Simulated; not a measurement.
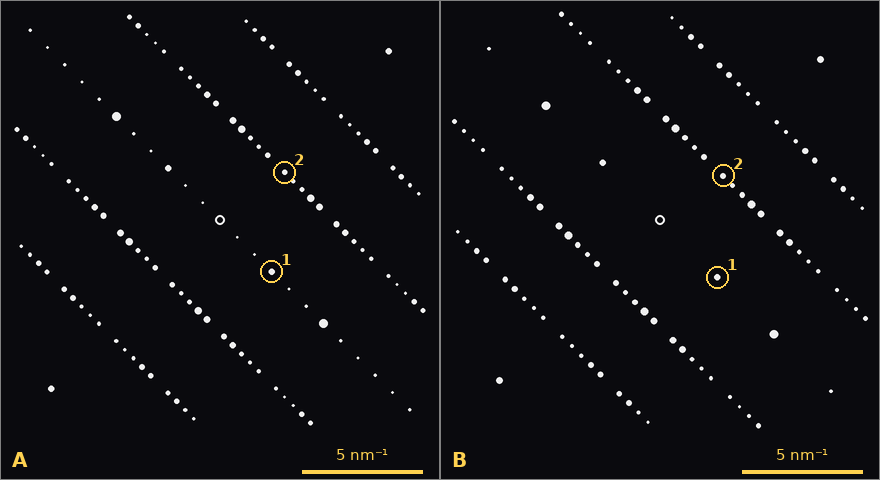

Kinematic electron diffraction patterns (120 kV, B = 0.5 Å², same scale) along [110] of the run's own cell, for the start and the end of one relaxation of CoTe with DFT PBEsol, scalar-relativistic, plane waves, PAW. k mesh 12×12×2. The start is a generated model structure, and the relaxation ends in the nearest stationary point of its symmetry, not necessarily the ground state. Spot 1 is 0 0 -6 and spot 2 is -1 1 -1 in both.

Start structure:

```
CELL_PARAMETERS angstrom
3.65401 0.00000 0.00000
-1.82701 3.16447 0.00000
0.00000 0.00000 17.81701
ATOMIC_POSITIONS crystal
Co 0.00000 0.00000 0.00000
Te 0.66667 0.33333 0.08333
Co 0.33333 0.66667 0.16667
Te 0.00000 0.00000 0.25000
Co 0.66667 0.33333 0.33333
Te 0.33333 0.66667 0.41667
Co 0.00000 0.00000 0.50000
Te 0.33333 0.66667 0.58333
Co 0.66667 0.33333 0.66667
Te 0.00000 0.00000 0.75000
Co 0.33333 0.66667 0.83333
Te 0.66667 0.33333 0.91667
```

Question: Which pattern belongs to the start structure, and which to the relaxed one?

Answer: B is the start: its cell gives d(1) = 2.970 Å, d(2) = 3.116 Å and an angle of 79.9°. A is the relaxed structure, with d(1) = 3.274 Å (+10.3 %), d(2) = 2.979 Å (-4.4 %) and 81.3°.

Question: Summarise the relaxation behind the change.

Answer: The volume changed by +0.0 % to 17.17 Å³ an atom; with the mean shift removed, the atoms moved by up to 0.06 Å relative to the cell (Te most); the space group stayed P6_3/mmc (No. 194); the free energy fell by 31 meV an atom. Relaxed cell: a = 3.480 Å, b = 3.480 Å, c = 19.644 Å, α = 90.00°, β = 90.00°, γ = 120.00°.

Timing: the PBEsol cell relaxation behind this (12 atoms in its input) took 5.9 min (wall time) on 2 threads of Arm Neoverse V2, with a peak memory of 1 GiB. Launch command: `dft run input.yaml --threads 2 --pin off --max-ram 4096MiB --backend cpu --events-out ev --progress --plain --runs-dir out`. The host was shared, and the program was a development build.
